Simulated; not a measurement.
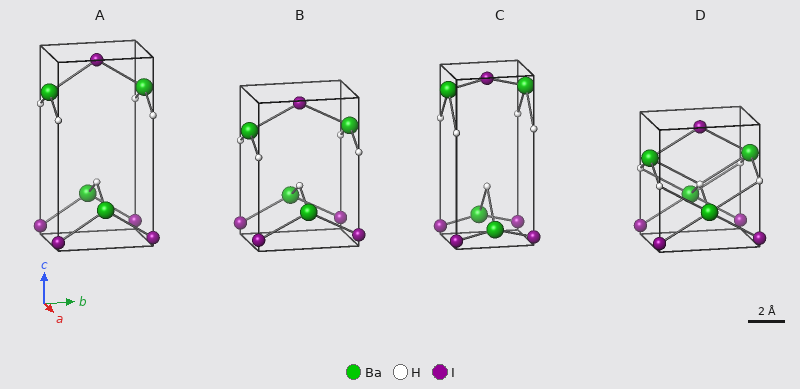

4 geometries from one relaxation of crystalline BaHI (built on the AlClO-59 type type), in shuffled order. The picture is a ball-and-stick view of the cell of the calculation, seen slightly off an axis.

Computed with an electronic-structure code, DFT, PBEsol, plane waves, PAW. (plane-wave cutoff 420 eV; k-point mesh 6 × 6 × 2; occupations fermi dirac; smearing width 0.03 eV; no spin polarisation; cell and atoms relaxed; force threshold 0.01 eV/Å; at most 120 steps)

> Put them in the order of the run, from the start to the converged end.

C, A, B, D. They are steps 0, 6, 11, 26, at +5233 meV per atom, +192 meV per atom, +114 meV per atom relative to the last. The energy falls by 5233 meV per atom in 23 accepted moves (26 points after the start). Largest force component: 19 eV/Å at the start, 0.0032 eV/Å at the end. The pressure goes from 65.35 to −0.01 GPa. The line search rejected the trial step at point 17 of the run, counted from 0. The SCF was repeated twice at an unchanged geometry on a basis and grid sized afresh for the cell, which shifted the energy by 17.9 meV per atom at most. The largest moves relative to the cell, 1.44 Å, are those of Ba atoms. By element the largest moves are Ba 1.44 Å, H 1.04 Å, I 0.16 Å. Cell: a 3.941 → 4.694 Å (+19.1 %), b 4.540 → 5.875 Å (+29.4 %), c 9.943 → 7.166 Å (−27.9 %). Volume +11.1 %. Some distances before and after: Ba–H 6.216 → 3.386 Å, Ba–I 2.485 → 3.568 Å, Ba–I 2.335 → 3.383 Å, I–I 3.158 → 3.893 Å. Among the angles between lasting bonds that change: H–Ba–H 86.5° → 129.2°, Ba–H–Ba 86.5° → 129.2°, I–Ba–I 152.9° → 120.5°. The space group stays Pmmn (No. 59).

Limits of the set-up: without a dispersion correction the spacing of layers or molecules that only dispersion holds together is unreliable.

Cost: the PBEsol relaxation behind this (6 atoms in its input) needed 2.1 min of wall time on 2 threads of Intel Xeon 6975P-C (Granite Rapids), with a peak memory of 0.62 GiB. Command: `dft run input.yaml --threads 2 --pin off --max-ram 2211MiB --backend cpu --events-out ev --progress --plain --runs-dir out`. The host was shared, and the program was a development build.
